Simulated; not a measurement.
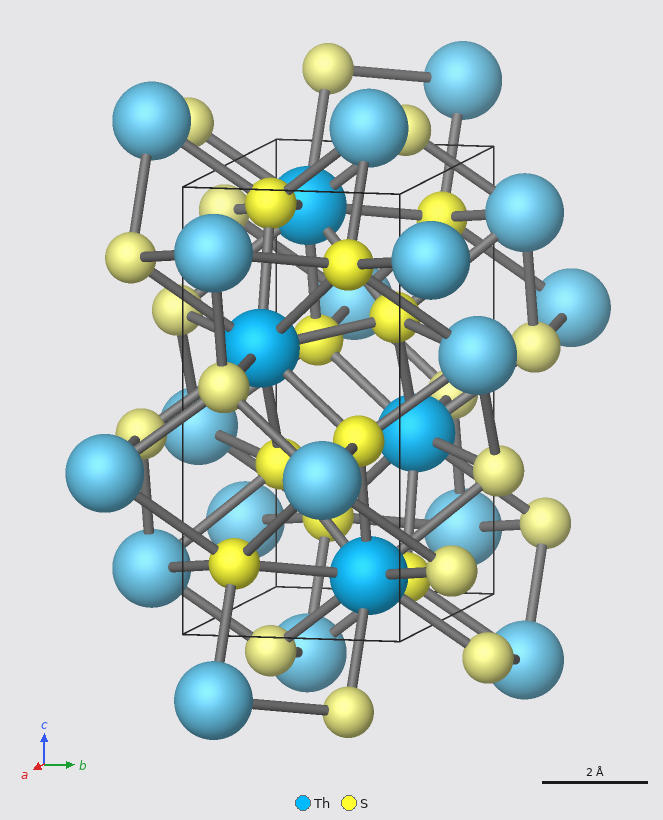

Ball-and-stick representation of a periodic structure, projected slightly off an axis. The wireframe shows the conventional unit cell. Atoms of adjacent cells appear where they bond to atoms in the box, in fainter colours.

ThS2, space group Pnma (No. 62), a = 7.280 Å, b = 4.300 Å, c = 8.650 Å, α = 90.00°, β = 90.00°, γ = 90.00°. It goes back to a structure type known for this compound. Earlier steps of the study may have refined or changed the cell and positions. It was the input of a calculation with the program.

This one geometry was computed with an electronic-structure code (DFT, plane waves, PAW) at four levels of theory: LDA, r2SCAN, PBE with spin-orbit coupling and PBEsol.

> Which level gives the highest pressure at this volume, and what does that say about its equilibrium volume?

Highest: r2SCAN (0.3 GPa) and PBE with spin-orbit coupling (-0.1 GPa), which points to the largest equilibrium volume. Lowest, with the smallest volume: LDA (-5.7 GPa). Levels within 0.5 GPa of each other can't be told apart.

> How does the band gap change with the level of theory?

LDA: a gap of 0.90 eV on the k-mesh; PBEsol: a gap of 0.93 eV on the k-mesh; PBE with spin-orbit coupling: a gap of 0.97 eV on the k-mesh; r2SCAN: a gap of 1.40 eV on the k-mesh.

> Collect the results in a table.

| level | cutoff (eV) | k-mesh of the run's cell | gap (eV) | pressure (GPa) |
| --- | --- | --- | --- | --- |
| LDA | 420 | 4×6×4 | 0.90 | -5.7 |
| r2SCAN | 500 | 4×6×4 | 1.40 | 0.3 |
| PBE with spin-orbit coupling | 420 | 4×6×4 | 0.97 | -0.1 |
| PBEsol | 420 | 4×6×4 | 0.93 | -3.9 |

Gaps are taken on the k-mesh or band path of each run.

Wall time of the runs with 12 atoms in the input: LDA single point, 6.5 s; PBEsol single point, 6.6 s; r2SCAN single point, 12 s; PBE single point with spin-orbit coupling, 58 s. They ran on 8 threads (processor not recorded). The times give a sense of scale, and aren't a controlled comparison. The program was a development build.
